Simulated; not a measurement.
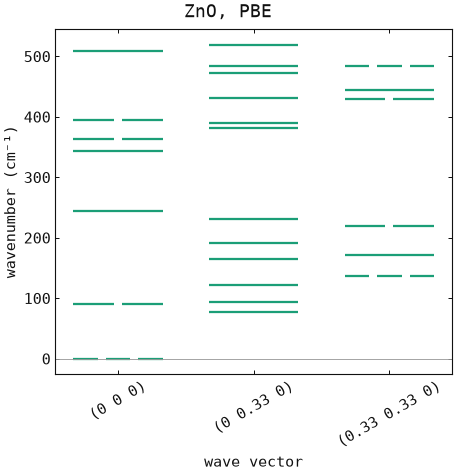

The figure shows the phonon frequencies at several wave vectors (in fractions of the reciprocal vectors of the given cell) for ZnO, space group P6_3mc (No. 186) (cell built by us, not taken from a database). Imaginary frequencies are drawn as negative.

Starting cell:
```yaml
crystal:
  lattice:
    - [3.27955, 0.00000, 0.00000]
    - [-1.63978, 2.84018, 0.00000]
    - [0.00000, 0.00000, 5.29344]
  atoms:
    - { symbol: Zn, position: [0.33333, 0.66667, 0.81046] }
    - { symbol: Zn, position: [0.66667, 0.33333, 0.31046] }
    - { symbol: O, position: [0.66667, 0.33333, 0.68955] }
    - { symbol: O, position: [0.33333, 0.66667, 0.18955] }
```

Method: harmonic phonon frequencies at the irreducible points of a q mesh with atoms at rest in the given cell, q in fractions of the reciprocal cell vectors, no long-range term at q = 0, imaginary frequencies are negative, the first points where there are many; plane waves with PAW datasets. Level: PBE, no spin polarisation.

```tsv
setting	value
wave cutoff	420 eV
k mesh	9×9×6
occupations	fixed
pressure	0 GPa
phonon method	linear response
q mesh	3×3×1
```

Is the structure dynamically stable by these modes?

No frequency is imaginary, so the structure is stable to these displacements at the wave vectors computed.

Where does the highest mode lie?

The highest mode among the wave vectors computed lies at 519.3 cm⁻¹, at (0 0.33 0) (at the zone centre itself the field of polar modes is left out).

Keep in mind: response not fully shown to be converged on the k mesh.

Timing: the PBE phonon run behind this took 11 min on one thread of Arm Neoverse V1, with a peak memory of 1.2 GiB. Command: `dft run input.yaml --threads 1 --pin off --max-ram 2048MiB --backend cpu --events-out ev --progress --plain --runs-dir out`. The host was shared with other jobs. The program was a development build.
